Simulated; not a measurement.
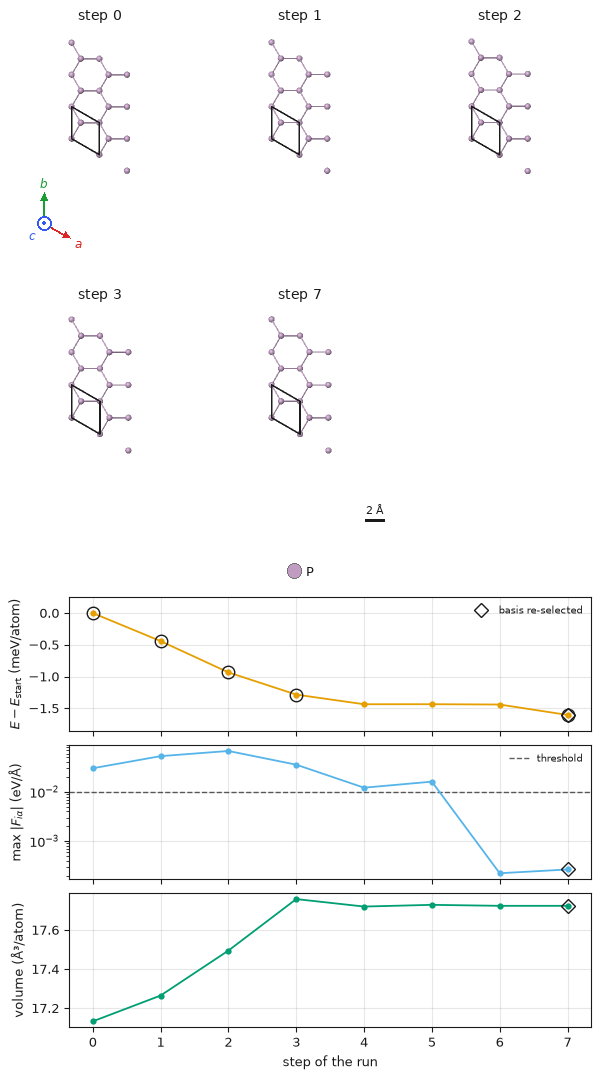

Frames of a relaxation of solid P (a generated structure, set up in P-6m2), marked on the history of the run. Style: ball-and-stick. Shown: the cell of the calculation, repeated 2 × 3 × 1 with one cell outlined, along the c axis.

Computed with DFT PBE, scalar-relativistic, plane waves, PAW. Settings: plane-wave cutoff 420 eV; k-point mesh 18 × 18 × 10; occupations gaussian; smearing width 0.1 eV; no spin polarisation; cell and atoms relaxed; force threshold 0.01 eV/Å; at most 80 steps.

### What happens along the run?

After 6 accepted moves (7 points after the start) the energy has fallen by 1.6 meV per atom. Largest force component: 0.03 eV/Å at the start, 0.00027 eV/Å at the end. Pressure: 0.73 GPa at the start and 0.02 GPa at the end. At 1 point the geometry stayed and the basis and grid were re-selected for the new cell (energy shift of 0.2 meV per atom at most each time). No atom moves by more than 0.005 Å relative to the cell. The volume changes by +3.4 %, with a = b 3.382 → 3.467 Å (+2.5 %), c 5.190 → 5.108 Å (−1.6 %). Near-neighbour distances that change, for instance: P–P 2.167 → 2.130 Å, P–P 2.469 → 2.495 Å. Bond angles that change, for instance: P–P–P 75.5° → 73.3°. The space group stays P-6m2 (No. 187). Energy changes below include the shifts from bases selected anew. From step 0 to 1: volume +0.8 %, energy −0.4 meV per atom. From step 1 to 2: volume +1.3 %, energy −0.5 meV per atom. From step 2 to 3: volume +1.5 %, energy −0.3 meV per atom. From step 3 to 7: volume −0.2 %, energy −0.3 meV per atom.

Timing: the PBE cell relaxation behind this (3 atoms in its input) took 1.8 min of wall time on one thread of Arm Neoverse V2, with a peak memory of 0.45 GiB. Launch command: `dft run input.yaml --threads 1 --pin off --max-ram 2560MiB --backend cpu --events-out ev --progress --plain --runs-dir out`. The host was shared with other jobs. The program was a development build.
